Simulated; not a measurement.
# Calculations on GdSe

## 1. Relaxation

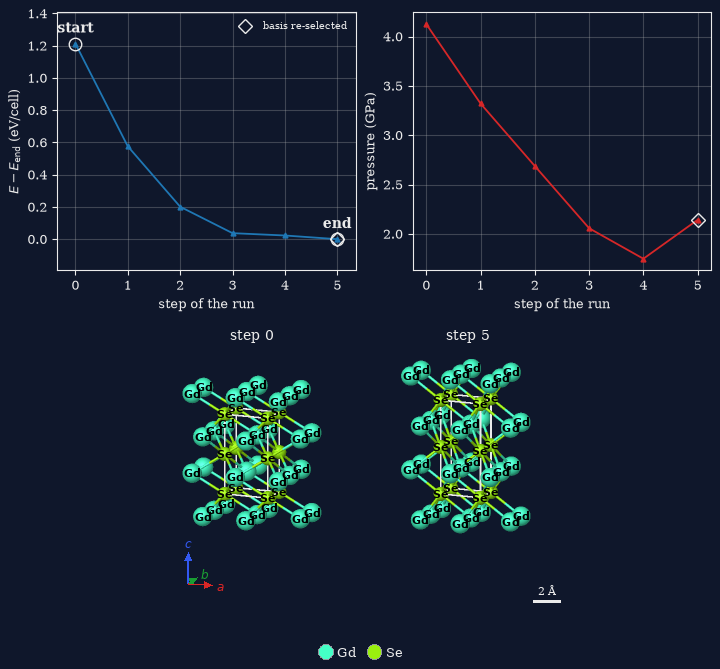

First and last geometry of a relaxation of crystalline GdSe (built on the antiNiAs type) (coarse preliminary run), with the history of the run. The picture is a ball-and-stick view of the cell of the calculation, seen slightly off an axis.

Computed with DFT PBE+U, scalar-relativistic, plane waves, PAW.

Input file:
```yaml
crystal:
  lattice:
    - [4.3271535944, 0.0, 0.0]
    - [-2.1635767972, 3.7474249388, 0.0]
    - [0.0, 0.0, 6.0309927411]
  atoms:
    - { symbol: Gd, position: [0.3333333333, 0.6666666667, 0.25], spin: 7.8 }
    - { symbol: Gd, position: [0.6666666667, 0.3333333333, 0.75], spin: 7.8 }
    - { symbol: Se, position: [0.0, 0.0, 0.0] }
    - { symbol: Se, position: [0.0, 0.0, 0.5] }
basis:
  ecutwfc: 420
  ecutrho_ratio: 4
kpoints:
  mp_grid: { grid: [6, 6, 4] }
hamiltonian:
  xc: pbe
  hubbard: { sites: [{ species: Gd, l: f, u_eff: 6.0 }] }
scf:
  occupations: { method: gaussian, width: 0.05 }
  lower_state_search: "off"
output:
  forces: true
  stress: true
  eigenvalues: true
  populations: true
magnetization:
  spin_polarized: true
relax:
  f_tol: 0.04
  max_steps: 40
  cell: { stress_tol: 0.4, fix: [volume] }
checkpoint:
  read: start.run
  write: ck
  compress: false
  write_wavefunctions: false
  write_every: 100000
```

Command:
```bash
dft run input.yaml --threads 2 --pin off --max-ram 2662MiB --backend cpu --events-out ev --progress --plain --runs-dir out
```

### Did the run converge, and what did it change?

It converged. No atom moves by more than 0.005 Å relative to the cell. The drawn cell changes at constant volume: a = b 4.327 → 3.989 Å (−7.8 %), c 6.031 → 7.097 Å (+17.7 %). Near-neighbour distances that change, for instance: Se3–Se4 3.015 → 3.548 Å, Gd1–Se3 2.918 → 2.907 Å. Among the angles between lasting bonds that change: Se3–Gd1–Se4 62.2° → 75.2°, Gd1–Se3–Gd2 84.3° → 93.4°, Se3–Gd1–Se3 95.7° → 86.6°. The space group stays P6_3/mmc (No. 194). The energy falls by 1.213 eV per cell of the calculation in 4 accepted moves (5 points after the start). All forces vanish by symmetry, so only the cell relaxes. The pressure goes from 4.13 to 2.14 GPa. The SCF was repeated once at an unchanged geometry on a basis and grid sized afresh for the cell, which shifted the energy by 22.8 meV per cell of the calculation at most.

## 2. Relaxation

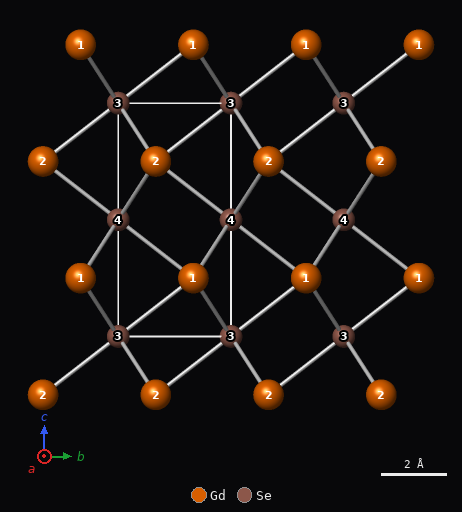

A crystal of GdSe (built on the antiNiAs type), before the relaxation. The picture is a ball-and-stick view of the cell of the calculation, repeated 1 × 2 × 1 with one cell outlined, seen along the a axis.

Method: DFT PBE+U, scalar-relativistic, plane waves, PAW.

The input:
```yaml
crystal:
  lattice:
    - [4.0148042372, 0.0, 0.0]
    - [-2.0074021186, 3.4769224607, 0.0]
    - [0.0, 0.0, 7.195163033]
  atoms:
    - { symbol: Gd, position: [0.3333333333, 0.6666666667, 0.25], spin: 7.78 }
    - { symbol: Gd, position: [0.6666666667, 0.3333333333, 0.75], spin: 7.78 }
    - { symbol: Se, position: [0.0, 0.0, 0.0] }
    - { symbol: Se, position: [0.0, 0.0, 0.5] }
basis:
  ecutwfc: 420
  ecutrho_ratio: 4
kpoints:
  mp_grid: { grid: [8, 8, 4] }
hamiltonian:
  xc: pbe
  hubbard: { sites: [{ species: Gd, l: f, u_eff: 6.0 }] }
scf:
  occupations: { method: gaussian, width: 0.05 }
  lower_state_search: "off"
output:
  forces: true
  stress: true
  eigenvalues: true
  populations: true
magnetization:
  spin_polarized: true
relax:
  f_tol: 0.01
  max_steps: 40
  cell: { stress_tol: 0.1, fix: [volume] }
checkpoint:
  read: start.run
  write: ck
  compress: false
  write_wavefunctions: false
  write_every: 100000
```

Run as
```bash
dft run input.yaml --threads 2 --pin off --max-ram 2662MiB --backend cpu --events-out ev --progress --plain --runs-dir out
```

Predict the outcome.

After 1 accepted move (2 points after the start) the energy has fallen by 0.5 meV per atom. All forces vanish by symmetry, so only the cell relaxes. Pressure: 0.12 GPa at the start and 0.09 GPa at the end. At 1 point the geometry stayed and the basis and grid were re-selected for the new cell (energy shift of less than 0.05 meV per atom at most each time). No atom moves by more than 0.005 Å relative to the cell. The drawn cell changes at constant volume: a = b 4.015 → 3.994 Å (−0.5 %), c 7.195 → 7.271 Å (+1.1 %). The space group stays P6_3/mmc (No. 194).

Final geometry:

```
CELL_PARAMETERS angstrom
3.99383 0.00000 0.00000
-1.99691 3.45876 0.00000
0.00000 0.00000 7.27095
ATOMIC_POSITIONS crystal
Gd 0.33333 0.66667 0.25000
Gd 0.66667 0.33333 0.75000
Se 0.00000 0.00000 0.00000
Se 0.00000 0.00000 0.50000
```

After the run, drawn alike:

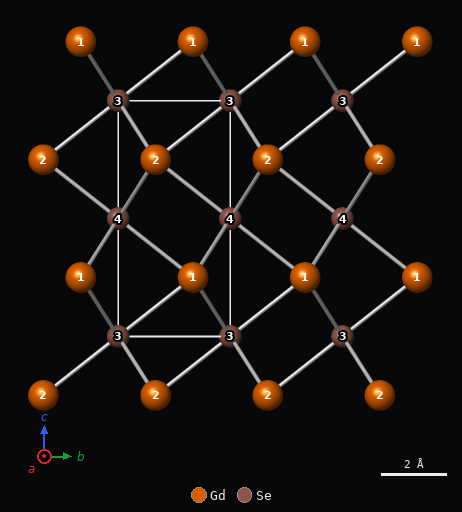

## 3. A change

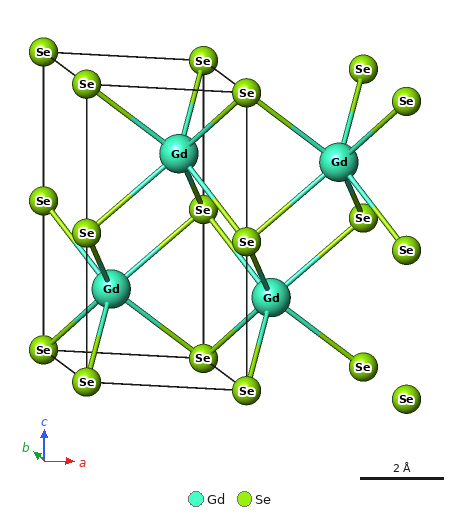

The starting point is a crystal of GdSe (built on the antiNiAs type). Style: ball-and-stick. Shown: the cell of the calculation, repeated 2 × 1 × 1 with one cell outlined, slightly off an axis.

Computed with DFT PBE+U, scalar-relativistic, plane waves, PAW. Set-up: plane-wave cutoff 420 eV; k-point mesh 8 × 8 × 4; occupations gaussian; smearing width 0.05 eV; U Gd 6.0 eV; collinear spin.

The variant: The volume is changed by +10.0 %. The atoms are relaxed in that cell.

Question: What does the calculation give for the changed structure?

Answer: It costs 48.7 meV per atom. The pressure goes from −0.1 to −5.6 GPa. The absolute magnetisation per cell goes from 15.52 to 15.64 μB (net moment 0.00 and 0.00 μB). The volume changes by +10.0 %, with a = b 3.988 → 4.117 Å (+3.2 %), c 7.329 → 7.565 Å (+3.2 %). No atom moves by more than 0.005 Å relative to the cell. Near-neighbour distances before and after: Gd–Se 2.943 → 3.038 Å. The space group stays P6_3/mmc (No. 194).

Drawn alike, the variant:

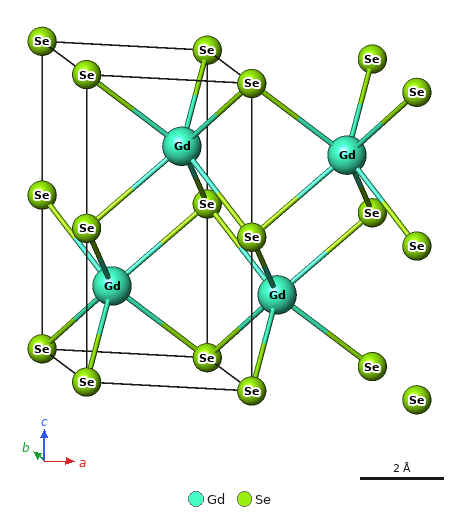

Time and hardware: 4 timed runs behind this (PBE+U fixed-volume relaxation; inputs of 4 atoms) needed 26 to 51 s of wall time each, on 2 threads of Arm Neoverse V2. The hosts were shared, and the program was a development build.
